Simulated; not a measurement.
A series of calculations on Si48C47

### Relaxation

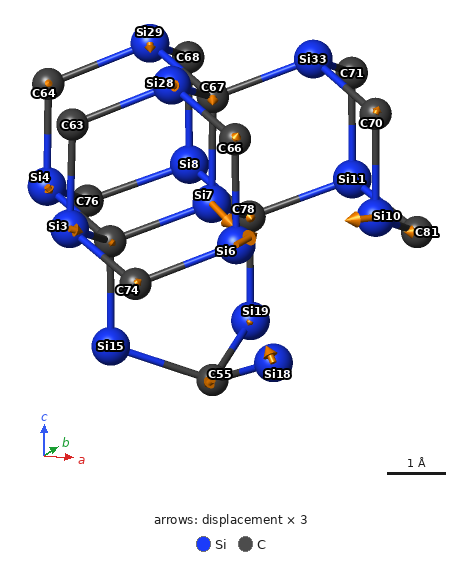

A relaxation of a defect cell of composition Si48C47 (cell charge −2). The starting structure is drawn; orange arrows show the displacements, 3 times their true length.

A ball-and-stick model of the atoms within 4.2 Å of the atom that moves most (axes of the cell of the calculation (origin shifted)), seen slightly off an axis.

Level of theory: DFT, PBEsol, PAW, plane waves. Settings: plane-wave cutoff 420 eV; k-point mesh 1 × 1 × 1; mesh shifted by (0.25, 0.25, 0.25); collinear spin; atoms relaxed in a fixed cell; force threshold 0.03 eV/Å; at most 80 steps.

**Atoms of which element are displaced furthest, and by how much?**

Silicon: up to 0.25 Å, against 0.08 Å for carbon.

**Describe the change and its energy.**

After 9 geometry steps the energy has fallen by 1.897 eV per cell of the calculation. The largest force component goes from 1.8 to 0.02 eV/Å. The atom that moves furthest is a Si atom (0.25 Å along [2 −1 −1]). Largest moves by element: Si 0.25 Å, C 0.08 Å. The cell stays as it was. Near-neighbour distances that change, for instance: Si–Si 3.093 → 2.683 Å, Si–Si 3.082 → 2.738 Å, Si–Si 3.076 → 2.752 Å, C–Si 1.885 → 1.993 Å. Among the angles between lasting bonds that change: C–Si–C 109.8° → 102.6°, C–Si–C 109.0° → 102.5°, Si–C–Si 109.9° → 116.0°.

Limits of the set-up: the cell is charged, on a uniform background, and energies carry no finite-size correction.

### Relaxation

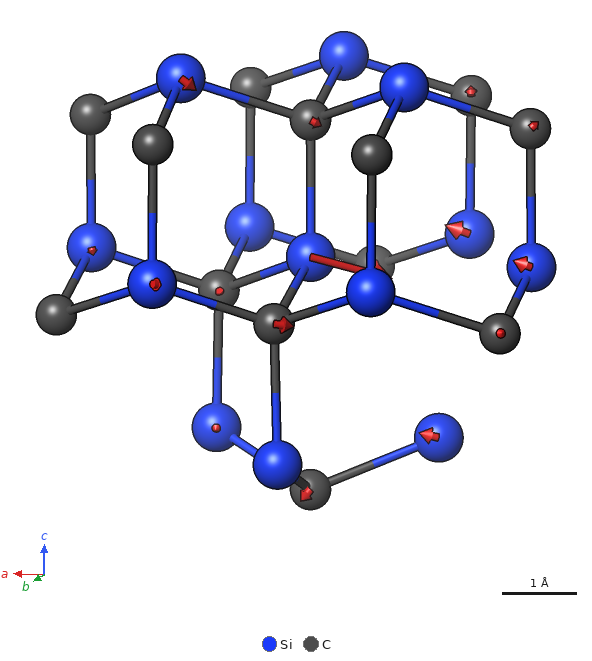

A relaxation of a defect cell of composition Si48C47 (cell charge −2). The starting structure is drawn; red arrows show the displacements, 2 times their true length.

A ball-and-stick model of the atoms within 4.2 Å of the atom that moves most (axes of the cell of the calculation (origin shifted)), seen from a free direction.

These are results of an electronic-structure code, DFT, PBEsol, PAW, plane waves, not measurements. (plane-wave cutoff 420 eV; k-point mesh 1 × 1 × 1; mesh shifted by (0.25, 0.25, 0.25); no spin polarisation; atoms relaxed in a fixed cell; force threshold 0.03 eV/Å; at most 80 steps)

Question: Describe the change and its energy.

Answer: A Si atom moves most: 0.62 Å along [−3 −2 −1]. Largest moves by element: Si 0.62 Å, C 0.15 Å. The lattice vectors keep their values. Among the contacts that change: Si–Si 3.093 → 2.457 Å, Si–Si 3.076 → 2.504 Å, Si–Si 3.117 → 2.561 Å, Si–Si 3.073 → 3.562 Å. New near contacts form: Si–Si (3.08 → 2.50 Å), Si–Si (3.09 → 2.46 Å), Si–Si (3.12 → 2.56 Å). Bond angles that change, for instance: C–Si–C 111.4° → 93.8°, C–Si–C 107.7° → 91.5°, C–Si–C 109.2° → 94.0°. The energy falls by 2.509 eV per cell of the calculation in 10 accepted moves (11 points after the start). Largest force component: 1.8 eV/Å at the start, 0.029 eV/Å at the end. 1 step only repeated the SCF at the same geometry. The run took 10 s on 1 × NVIDIA GB300 Max-Q with 32 threads of Arm Neoverse-V2, peak memory 1.9 GiB.

Limits of the set-up: the cell is charged, on a uniform background, and energies carry no finite-size correction.

### Defect

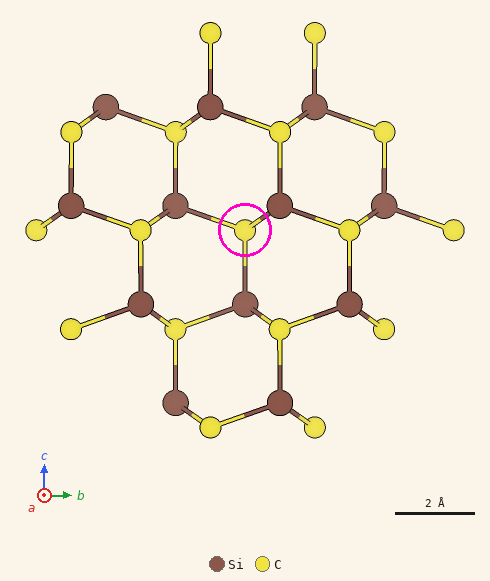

Perfect SiC. Style: ball-and-stick. Shown: the atoms within 5.4 Å of one point, in a slice 3.4 Å thick across the line of sight, along the a axis.

The calculation used DFT, PBEsol, PAW, plane waves. Set-up: plane-wave cutoff 420 eV; k-point mesh 1 × 1 × 1; mesh shifted by (0.25, 0.25, 0.25); collinear spin. Fermi-Dirac smearing of 0.01 eV. A uniform background neutralises the charged cell. The axes drawn are those of the host's conventional cell.

A carbon atom is taken out (a vacancy) at the ringed place, in charge state −2. The supercell has 96 sites, and the atoms are relaxed at the host's cell.

Q: How do the neighbours respond?

A: Around the empty C site the host had 4 Si at 1.88 to 1.89 Å; after relaxation the nearest atoms are 4 Si at 1.64 to 1.81 Å. Of the host's atoms, a silicon atom moves furthest from its site, by 0.25 Å. The cell's net moment is 2.00 μB.

The relaxed defect, seen from the same direction:

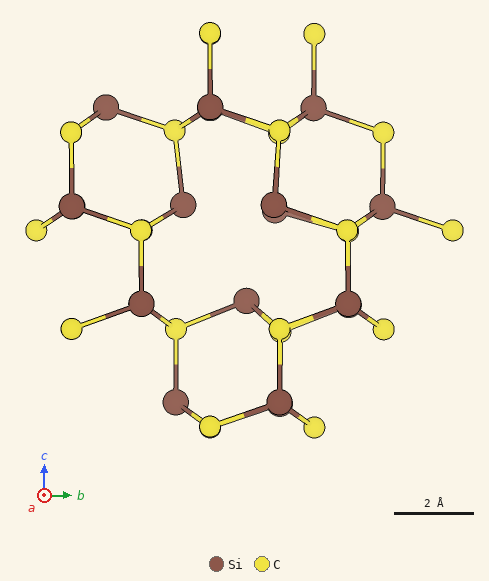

Limits of the set-up: the cell is charged, on a uniform background, and energies carry no finite-size correction.

### Defect

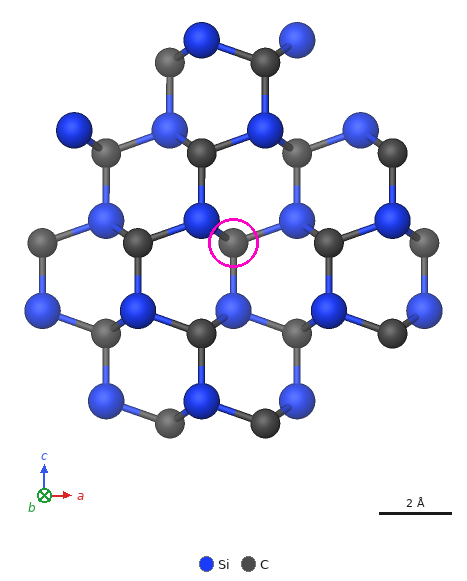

Perfect SiC. A ball-and-stick model of the atoms within 6.0 Å of one point, in a slice 3.4 Å thick across the line of sight, seen along the b axis.

Computed with DFT, PBEsol, PAW, plane waves. Settings: plane-wave cutoff 420 eV; k-point mesh 1 × 1 × 1; mesh shifted by (0.25, 0.25, 0.25); collinear spin. Fermi-Dirac smearing of 0.01 eV. A uniform background neutralises the charged cell. The axes drawn are those of the host's conventional cell.

A carbon atom is taken out (a vacancy) at the ringed place, in charge state −3. The supercell has 96 sites, and the atoms are relaxed at the host's cell.

> How do the neighbours respond?

Around the empty C site the host had 4 Si at 1.88 to 1.89 Å; after relaxation the nearest atoms are 4 Si at 1.54 to 1.76 Å. Of the host's atoms, a silicon atom moves furthest from its site, by 0.36 Å. The cell's net moment is 1.00 μB.

The relaxed defect, seen from the same direction:

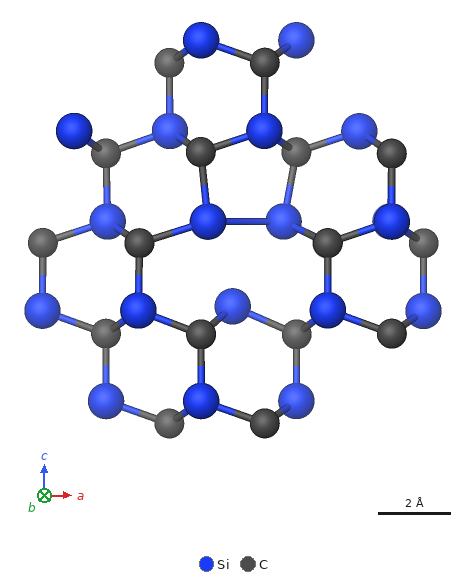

Limits of the set-up: the cell is charged, on a uniform background, and energies carry no finite-size correction.
